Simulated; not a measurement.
Input

```
crystal:
  lattice:
    - [-1.7856167657, 2.1784519582, 4.4013738866]
    - [1.7856167657, -2.1784519582, 4.4013738866]
    - [1.7856167657, 2.1784519582, -4.4013738866]
  atoms:
    - { symbol: "Y", position: [0.0, 0.5, 0.5] }
    - { symbol: F, position: [0.1491644709, 0.1491644709, 0.0] }
    - { symbol: F, position: [0.8508355291, 0.8508355291, 0.0] }
    - { symbol: F, position: [0.5, 0.5, 0.0] }
basis:
  ecutwfc: 420
kpoints:
  mp_grid: { grid: [8, 8, 8] }
hamiltonian:
  xc: pbe
scf:
  occupations: { method: gaussian, width: 0.02 }
output:
  forces: true
  stress: true
  eigenvalues: true
  write_density: true
  write_potential: true
  elf: true
  volumetric_format: npy
relax:
  adjacent_minimum: "off"
  f_tol: 0.01
  max_steps: 80
  cell: { stress_tol: 0.05 }
```

Run with:

```sh
dft run input.yaml --threads 1 --pin off --max-ram 2560MiB --backend cpu --events-out ev --progress --plain --runs-dir out
```

Below, planes, directions and counts refer to the conventional cell (a = 3.56 Å, b = 4.36 Å, c = 8.90 Å, α = 90.00°, β = 90.00°, γ = 90.00°).

The fields are those of the relaxed geometry.

Space group Immm; started from the random prototype, which need not be the ambient phase.

These are results of DFT PBE, scalar-relativistic, plane waves, PAW, not measurements.

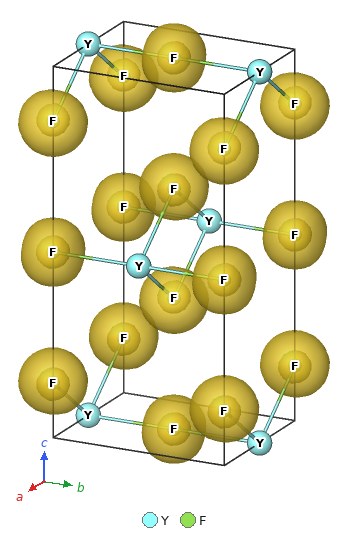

YF₃. Isosurface of the ELF at 0.75 (yellow), seen at an oblique angle. Only the valence region is drawn (cores and ρ < 0.01 e/Å³ removed). Sticks mark near contacts.

Core electrons are frozen (PAW), and the valence fields are smoothed inside the atomic spheres.

Describe the localisation domains.

Answer. The surface consists of six regions wrapped around F (the valence shell of each), counted in one cell of 8 atoms. Any copies at cell faces, edges or corners count once. Along the contacts the grid gives the following. Y–F (2.18 Å): the ELF is about 0.15 at the midpoint: a closed-shell, largely ionic contact.

Metal or insulator at this level of theory?

Answer. It is gapped, with a Kohn–Sham gap of 7.1 eV on the k-point mesh, an upper bound to the gap of this method.

Timing: the PBE cell relaxation behind this (4 atoms in its input) took 30 s of wall time on one thread of Intel Xeon 6975P-C (Granite Rapids), with a peak memory of 0.49 GiB. The host was shared, so the time is rough. The program was a development build.
